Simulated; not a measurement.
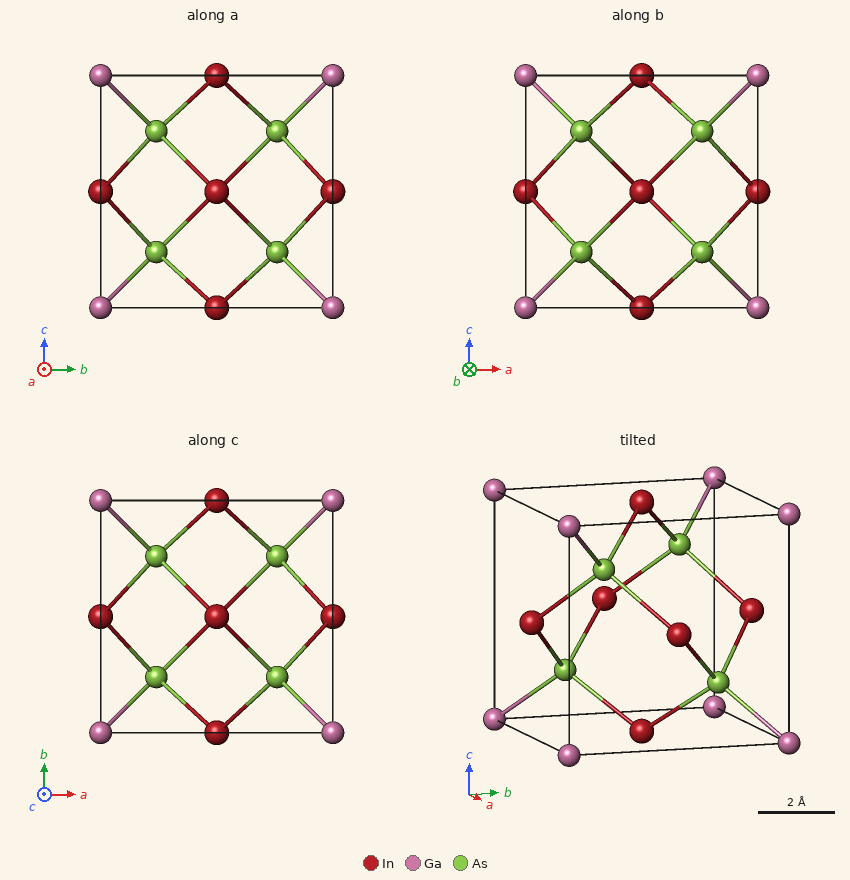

The image is a ball-and-stick drawing of a crystal, viewed along the a axis, along the b axis, along the c axis and slightly off an axis. The lines enclose the conventional unit cell; boundary atoms appear with their images.

Lattice parameters: a = 6.138 Å, b = 6.138 Å, c = 6.138 Å, α = 90.00°, β = 90.00°, γ = 90.00°. Put a along x and b in the xy plane.

Transcribe the picture into a POSCAR file, with free fractional coordinates to two decimals.

```
In Ga As
1.0
     6.138    0.000    0.000
     0.000    6.138    0.000
     0.000    0.000    6.138
In Ga As
3 1 4
Direct
  0.00 0.50 0.50
  0.50 0.50 0.00
  0.50 0.00 0.50
  0.00 0.00 0.00
  0.76 0.24 0.76
  0.76 0.76 0.24
  0.24 0.24 0.24
  0.24 0.76 0.76
```

Starting structure: a structure type filled with these elements by a generator (whether the compound takes this form wasn't checked). The cell was then strained or its atoms displaced on purpose. The atoms were relaxed in a fixed cell with DFT PBE, scalar-relativistic, plane waves, PAW.

The PBE relaxation behind this (8 atoms in its input) took 27 s on 4 threads of Arm Neoverse N1, with a peak memory of 0.78 GiB. The command was `dft run input.yaml --threads 4 --pin off --max-ram 8192MiB --backend cpu --events-out ev --progress --plain --runs-dir out`. The host was shared, and the program was a development build.
